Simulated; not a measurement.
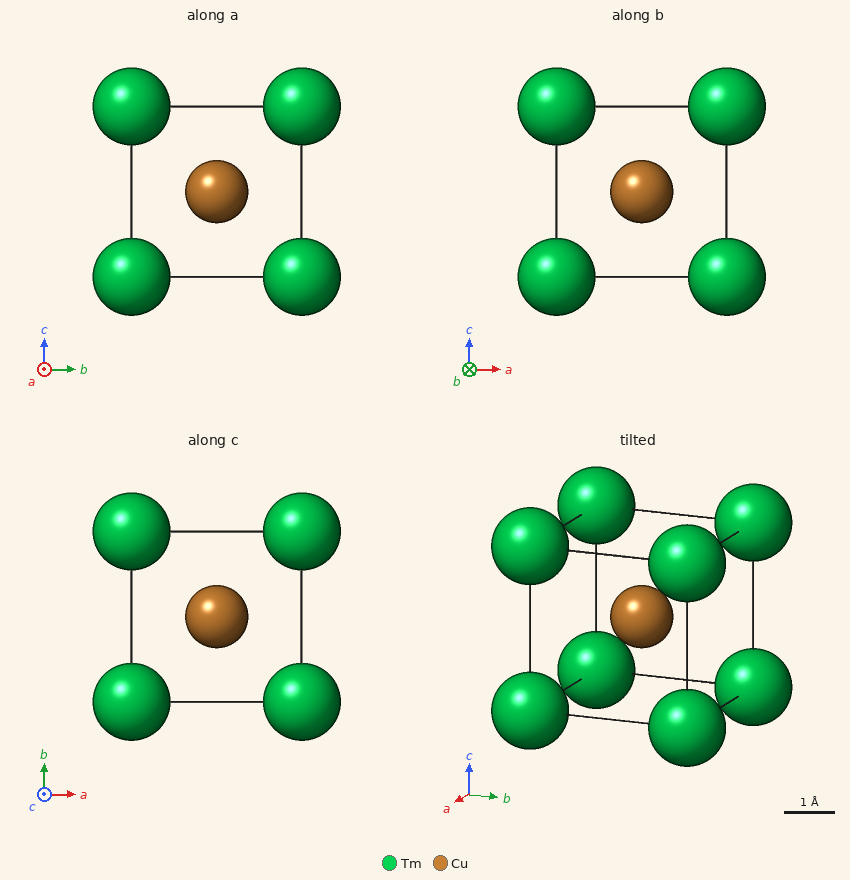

Structure drawing (spheres-only), viewed along the a axis, along the b axis, along the c axis and slightly off an axis. The wireframe shows the conventional unit cell.

Lattice parameters: a = 3.4119 Å, b = 3.4119 Å, c = 3.4119 Å, α = 90.000°, β = 90.000°, γ = 90.000°.

Set out the cell and atoms as a CIF in P1 with every atom of the cell.

Answer.
```cif
data_structure
_symmetry_space_group_name_H-M 'P 1'
_symmetry_Int_Tables_number 1
_cell_length_a 3.4119
_cell_length_b 3.4119
_cell_length_c 3.4119
_cell_angle_alpha 90.000
_cell_angle_beta 90.000
_cell_angle_gamma 90.000
_cell_volume 39.72
loop_
_atom_site_label
_atom_site_type_symbol
_atom_site_fract_x
_atom_site_fract_y
_atom_site_fract_z
_atom_site_occupancy
Tm1 Tm 0.0000 0.0000 0.0000 1
Cu1 Cu 0.5000 0.5000 0.5000 1
```

The model was built from a random cell made by a generator, so it need not be a real form of the compound. Earlier steps of the study, as a rule a relaxation of our own, may have changed the cell and positions, so they can lie some per cent off the listed ones. The program was used for an electronic-structure calculation on it.

Time and hardware: the PBE phonon run behind this took 6.2 min (wall time) on one thread of Intel Xeon at 2.5 GHz (Skylake/Cascade Lake), with a peak memory of 1.7 GiB. The command was `dft run input.yaml --threads 1 --pin off --max-ram 2560MiB --backend cpu --events-out ev --progress --plain --runs-dir out`. The host was shared, so the time is rough. The program was a development build.
